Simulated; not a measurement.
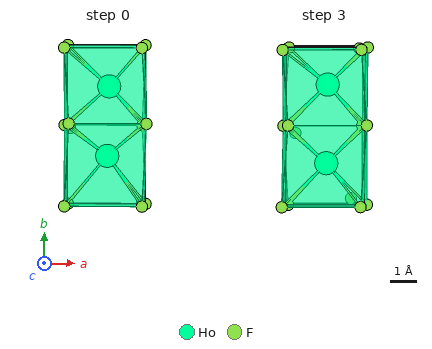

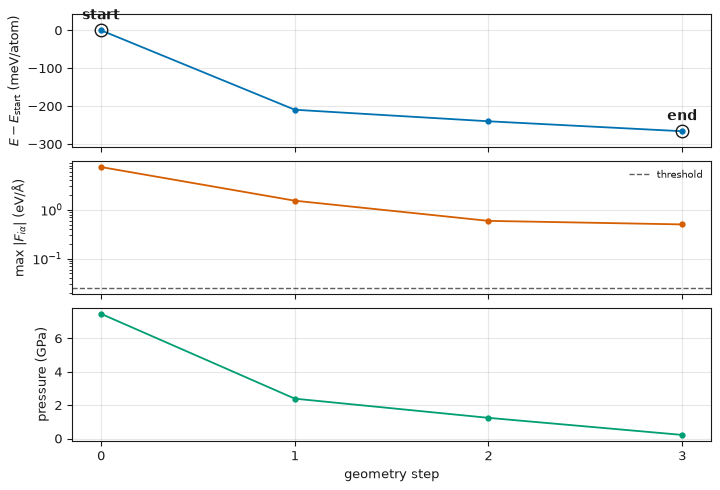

First and last geometry of a relaxation of a crystal of HoF$_{3}$ (a generated structure, set up in P1) (coarse preliminary run), with the history of the run. The picture is a polyhedral view of the cell of the calculation, seen along the c axis.

These are results of an electronic-structure code, DFT PBE, scalar-relativistic, plane waves, PAW; 4f electrons in the core of a trivalent norm-conserving potential, not measurements. Set-up: plane-wave cutoff 690 eV; k-point mesh 8 × 4 × 4; occupations gaussian; smearing width 0.2 eV; no spin polarisation; cell and atoms relaxed; force threshold 0.025 eV/Å; at most 60 steps.

Read the history and describe the run.

The run was cut off at its time limit before it had confirmed the relaxation, so the last structure need not be the relaxed one. Over 3 geometry steps the energy falls by 266 meV per atom. Largest force component: 7.5 eV/Å at the start, 0.5 eV/Å at the end. The pressure goes from 7.47 to 0.22 GPa. The largest move relative to the cell is that of an F atom, 0.40 Å in a general direction near [−3 1 0]. Largest moves by element: F 0.40 Å, Ho 0.23 Å. The volume changes by +1.0 %, with a 3.005 → 3.045 Å (+1.4 %), b 6.131 → 6.077 Å (−0.9 %), c 6.923 → 6.968 Å (+0.7 %), α 90.9° → 91.8°, β 89.3° → 87.9°, γ 90.2° → 89.6°. Among the contacts that change: Ho–Ho 3.452 → 3.060 Å, Ho–Ho 2.687 → 3.043 Å, F–Ho 1.984 → 2.239 Å, F–Ho 2.213 → 2.443 Å. Bond angles that change, for instance: Ho–F–Ho 92.7° → 80.3°, Ho–F–Ho 69.1° → 79.6°, Ho–F–Ho 91.3° → 81.0°. The space group stays P1 (No. 1).

```tsv
step	E − E(0), meV/atom	largest force component, eV/Å	pressure, GPa	volume, Å³/atom
0	0.00	7.4841	7.47	15.938
1	-209.28	1.5344	2.39	16.022
2	-239.66	0.5935	1.24	16.055
3	-265.91	0.5023	0.22	16.100
```

The PBE cell relaxation behind this (8 atoms in its input) was stopped at its time limit after 9 min of wall time on one thread of Intel Xeon at 2.5 GHz (Skylake/Cascade Lake), with a peak memory of 0.76 GiB. Launch command: `dft run input.yaml --threads 1 --pin off --max-ram 2560MiB --backend cpu --events-out ev --progress --plain --runs-dir out`. The host was shared, so the time is rough. The program was a development build.
